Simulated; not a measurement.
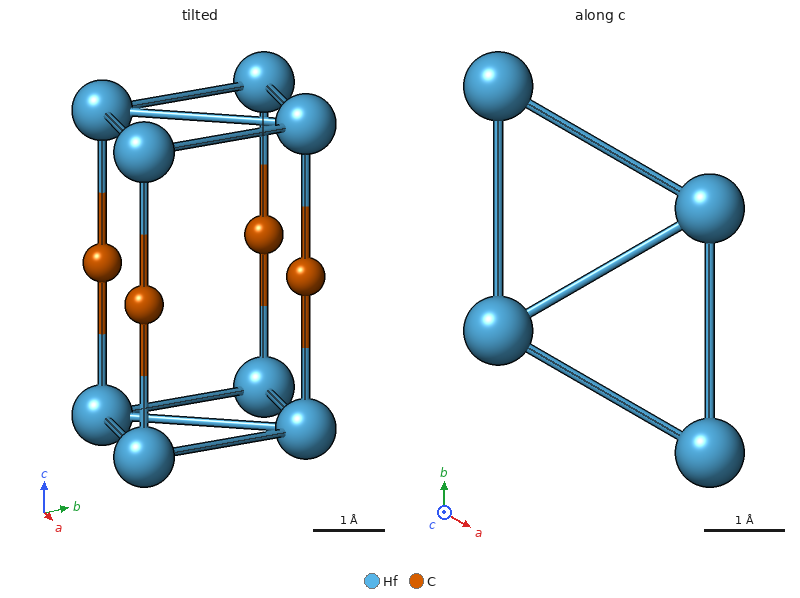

Ball-and-stick representation of a periodic structure, projected slightly off an axis and along the c axis. The conventional unit cell is outlined; an atom on or near a face, edge or corner is repeated at each equivalent position. Cell: a = 3.05 Å, b = 3.05 Å, c = 4.42 Å, α = 90.00°, β = 90.00°, γ = 120.00°.

The model was built from a random cell made by a generator, so it need not be a real form of the compound. Earlier steps of the study may have refined or changed the cell and positions. It went into a calculation with the program.

Characterise what is shown.

The material is HfC. The atoms follow space group P6/mmm (No. 191); the Bravais lattice is primitive hexagonal. Cell content 1 Hf, 1 C; Z = 1. Hf is linked to six Hf and two C (about 3.1 Å to Hf, 2.2 Å to C). C is coordinated by two Hf in a linear arrangement at about 2.2 Å. The bonds build a three-dimensional framework.

Level of theory and settings: unnamed code, DFT PBE, scalar-relativistic, plane waves, PAW, a plane-wave cutoff of 420 eV, a 24×24×12 k-point mesh, Gaussian smearing of 0.1 eV, no spin polarisation.

Metal or not?

No gap: in this calculation bands cross the Fermi level.

How are the electrons shared out in a Bader analysis?

Hf +0.87 e; C -0.87 e.

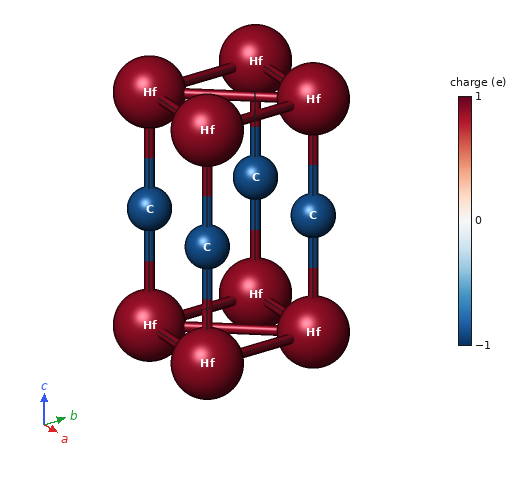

The atoms coloured by those charges. The run's cell of 2 atoms is drawn.

Is the structure relaxed at this level of theory?

Yes. All forces vanish to within 0.01 eV/Å. The pressure is 0.0 GPa, close to zero.

Run time: the PBE single point behind this (2 atoms in its input) took 32 s of wall time on one thread of Intel Xeon Platinum 8488C (Sapphire Rapids), with a peak memory of 0.66 GiB. Launch command: `dft run input.yaml --threads 1 --pin off --max-ram 2560MiB --backend cpu --events-out ev --progress --plain --runs-dir out`. The host was shared with other jobs. The program was a development build.
